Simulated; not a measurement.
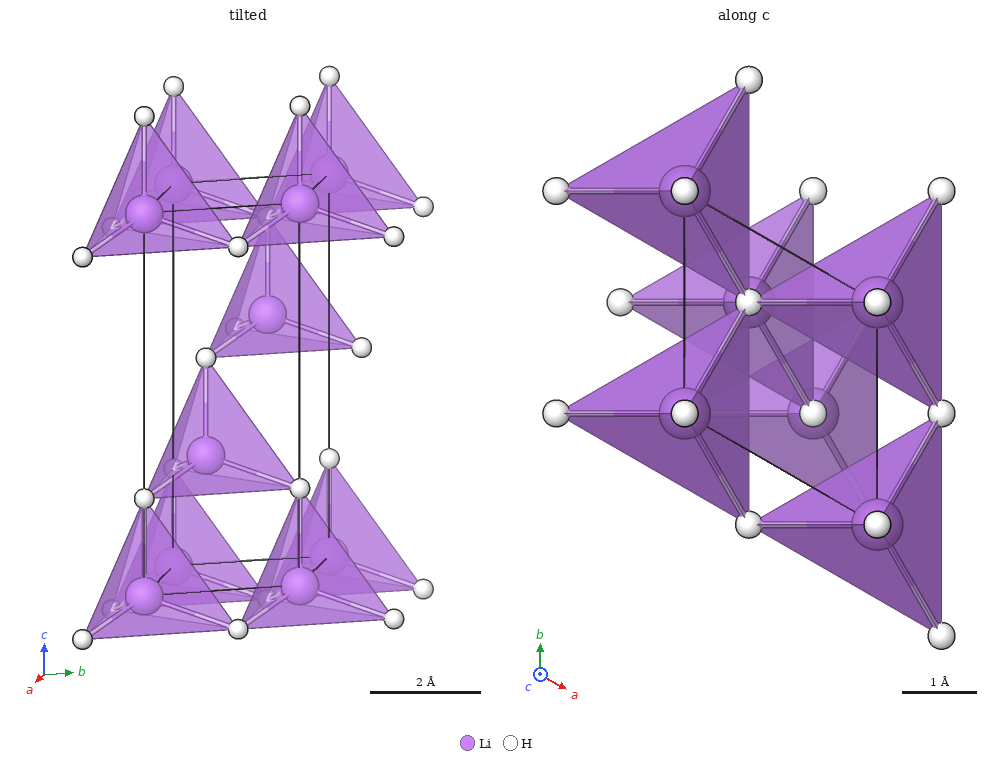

Drawn in the polyhedral manner and seen slightly off an axis and along the c axis. The frame is the conventional unit cell; atoms at its boundary are shown with their periodic copies. Some neighbours outside the box are added.

LiH, space group R3m (No. 160), a = 3.034 Å, b = 3.034 Å, c = 7.134 Å, α = 90.00°, β = 90.00°, γ = 120.00°. Provenance: a structure type filled with these elements by a generator (whether the compound takes this form wasn't checked). The cell was then strained or its atoms displaced on purpose. A calculation with the program used it as input.

This one geometry was computed with an electronic-structure code (DFT, plane waves, PAW) at three levels of theory: r2SCAN, HSE06 and PBE. It was relaxed with r2SCAN and then strained.

Q: How does the band gap change with the level of theory?

A: PBE: a gap of 4.20 eV, indirect; r2SCAN: a gap of 4.73 eV, indirect; HSE06: a gap of 5.26 eV, indirect.

Q: Collect the results in a table.

A:
| level | cutoff (eV) | k-mesh of the run's cell | gap (eV) | pressure (GPa) |
| --- | --- | --- | --- | --- |
| r2SCAN | 500 | 10×10×10 | 4.73 | 1.2 |
| HSE06 | 420 | 8×8×8 | 5.26 | 0.8 |
| PBE | 420 | 10×10×10 | 4.20 | 1.1 |

Gaps are taken on the k-mesh, the band path or extra points of each run.

Wall time of the runs with 2 atoms in the input: PBE single point, 0.49 s; r2SCAN single point, 1 s; HSE06 single point, 11 s. They ran on 4 threads of Arm Neoverse V2. The times give a sense of scale, and aren't a controlled comparison. The hosts were shared, and the program was a development build.
